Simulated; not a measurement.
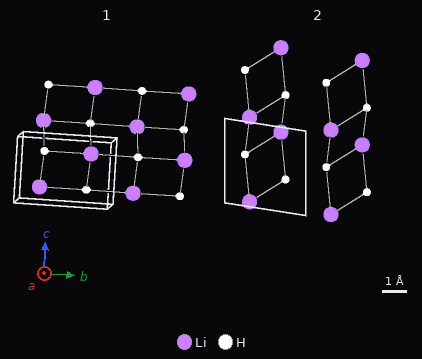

Two geometries of solid LiH (built on the random type) (coarse preliminary run), drawn at one scale. One is the start of a relaxation, the other its converged end. A ball-and-stick model of the cell of the calculation, repeated 1 × 2 × 2 with one cell outlined, seen along the a axis.

All numbers below come from an electronic-structure code, DFT PBE, scalar-relativistic, plane waves, PAW. Set-up: plane-wave cutoff 420 eV; k-point mesh 6 × 6 × 6; occupations gaussian; smearing width 0.1 eV; no spin polarisation; cell and atoms relaxed; force threshold 0.04 eV/Å; at most 70 steps.

Which geometry has the lower energy?

Structure 1 is the relaxed one. Case: random cell with space group P-1 (No. 2). The largest moves relative to the cell, 0.58 Å, are those of Li atoms. By element the largest moves are Li 0.58 Å, H 0.46 Å. Cell: a 3.070 → 2.832 Å (−7.7 %), b 3.556 → 4.005 Å (+12.6 %), c 3.621 → 2.834 Å (−21.7 %), α 97.2° → 90.1°, β 97.8° → 89.6°, γ 100.3° → 90.3°. Volume −15.5 %. Among the contacts that change: H–Li 2.863 → 2.014 Å, Li–Li 1.994 → 2.806 Å, Li–Li 2.265 → 2.838 Å, H–Li 2.475 → 2.005 Å. The space group, which depends on the tolerance, stays P-1 (No. 2). After 6 accepted moves (7 points after the start) the energy has fallen by 641 meV per atom. Largest force component: 1.6 eV/Å at the start, 0.026 eV/Å at the end. The pressure goes from 2.33 to 0.06 GPa. The SCF was repeated once at an unchanged geometry on a basis and grid sized afresh for the cell, which shifted the energy by 1.4 meV per atom at most. The run took 20 s on 1 thread of Arm Neoverse V1, with other jobs on the host, peak memory 0.32 GiB.
